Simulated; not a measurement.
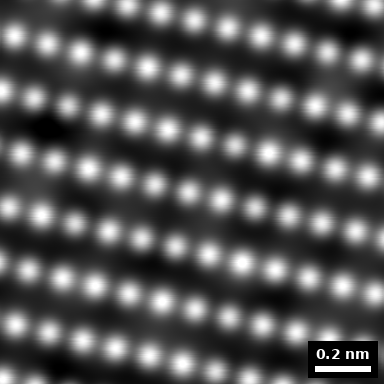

HAADF-like image of Co (Fm-3m, No. 225). Simulation: incoherent imaging, intensity Z^1.6 per atom, probe width 0.78 Å, thin sample. The probe carries 15 % of its weight in a tail 2.5 times as wide. A slight drift and the speckle of an amorphous layer were added. Atomic positions: a calculation's starting geometry; the starting structure was generated, so it need not be a known form of this composition.

Space group Fm-3m (No. 225). a = 3.542 Å, b = 3.542 Å, c = 3.542 Å, α = 90.00°, β = 90.00°, γ = 90.00°
| atom | site | symmetry | x | y | z |
| --- | --- | --- | --- | --- | --- |
| Co | 4a | m-3m | 0.0000 | 0.0000 | 0.0000 |

### Which beam direction gives this image, [221], [211], [210] or [110]? (Directions equivalent by symmetry count as one.)

[211]. The projected cells are 0.83 × 1.32 Å, 108° for [221]; 1.25 × 2.04 Å, 90° for [211]; 0.79 × 1.77 Å, 90° for [210]; 2.17 × 2.17 Å, 109° for [110], and the image repeats as the [211] one does.

Timing: the PBE single point behind this took 1.5 s of wall time on 2 threads (processor not recorded). The program was a development build.
